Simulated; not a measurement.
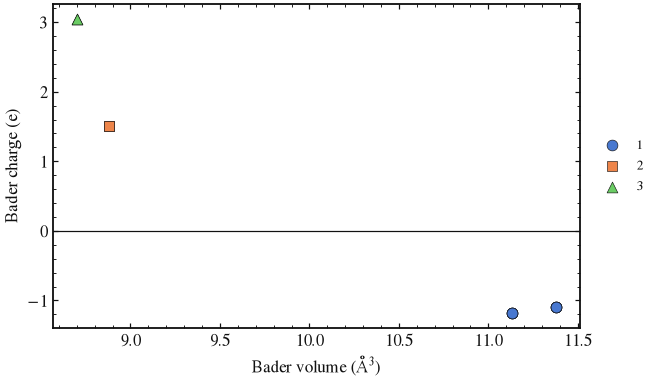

Bader charges of the atoms (positive: electrons lost), against the volumes of their basins.

The material is FeWO₄, space group P2/c, 12 atoms in the cell, a structure borrowed from another compound; a = 4.61 Å, b = 5.62 Å, c = 4.84 Å, α = 90.00°, β = 90.62°, γ = 90.00°.

Method: DFT with PBE, PAW plane waves, Ueff = 1.16 eV on Fe d; Ueff = 3.39 eV on W d, spin-polarised, 4×3×4 k mesh, 420 eV cutoff, Gaussian smearing of 0.013 eV.

**Which number is which element?**

1 is O; 2 is Fe; 3 is W. The Bader charges are W +3.05 e, Fe +1.50 e and O from −1.18 to −1.09 e.

The structure was built from a prototype or by substitution, so it need not be a known phase. The atoms aren't at rest in this cell (largest force 1.7 eV/Å), so the relaxed material can differ. The cell is at 23 GPa in this functional. Spin-orbit coupling is left out, which matters for W.

The run behind this (12 atoms in its input) needed 2 min of wall time on 2 threads (processor not recorded). The program was a development build.
